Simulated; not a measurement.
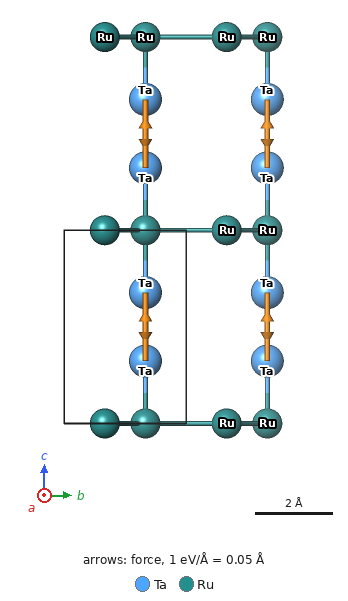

Starting geometry of solid TaRu (a generated structure, set up in P-6m2) (coarse preliminary run) with the computed forces as orange arrows. A ball-and-stick model of the cell of the calculation, repeated 1 × 2 × 2 with one cell outlined, seen along the a axis.

Level of theory: DFT PBE, scalar-relativistic, plane waves, PAW.

Input
```yaml
crystal:
  lattice:
    - [3.68960227, 0.0, 0.0]
    - [-1.84480113, 3.19528929, 0.0]
    - [0.0, 0.0, 5.06507096]
  atoms:
    - { symbol: Ta, position: [0.33333333, 0.66666667, 0.32286754] }
    - { symbol: Ta, position: [0.33333333, 0.66666667, 0.67713246] }
    - { symbol: Ru, position: [0.66666667, 0.33333333, 0.0] }
    - { symbol: Ru, position: [0.33333333, 0.66666667, 0.0] }
basis:
  ecutwfc: 420
kpoints:
  mp_grid: { grid: [6, 6, 4] }
hamiltonian:
  xc: pbe
scf:
  occupations: { method: gaussian, width: 0.1 }
  lower_state_search: "off"
output:
  forces: true
  stress: true
  eigenvalues: true
relax:
  adjacent_minimum: "off"
  f_tol: 0.04
  max_steps: 70
  cell: { stress_tol: 0.4 }
```

Run as
```bash
dft run input.yaml --threads 1 --pin off --max-ram 2560MiB --backend cpu --events-out ev --progress --plain --runs-dir out
```

Is this structure relaxed? If not, where do the atoms go?

Answer. It isn't relaxed: the largest force vector, on Ta atoms, is 26.92 eV/Å. The atoms end up moving mostly along the starting forces (cosine between the two patterns 1.00). The largest moves relative to the cell, 0.049 Å, are those of Ta1 and Ta2. Ta2 goes along −c. Ru stays in place. Cell: a = b 3.690 → 3.928 Å (+6.5 %), c 5.065 → 7.313 Å (+44.4 %). Volume +63.6 %. Near-neighbour distances that change, for instance: Ta1–Ta2 3.271 → 4.819 Å, Ta1–Ru4 1.635 → 2.410 Å, Ta1–Ta2 (another image) 1.794 → 2.493 Å, Ta1–Ru3 2.686 → 3.309 Å. The space group stays P-6m2 (No. 187). The energy falls by 38.236 eV per cell of the calculation in 12 accepted moves (14 points after the start). Largest force component: 27 eV/Å at the start, 0.012 eV/Å at the end. The pressure goes from 325.63 to −0.05 GPa. At 2 points the geometry stayed and the basis and grid were re-selected for the new cell (energy shift of 0.876 eV per cell of the calculation at most each time).

Cost: the PBE cell relaxation behind this (4 atoms in its input) took 73 s of wall time on one thread of Intel Xeon at 2.7 GHz, with a peak memory of 0.4 GiB. The host was shared, so the time is rough. The program was a development build.
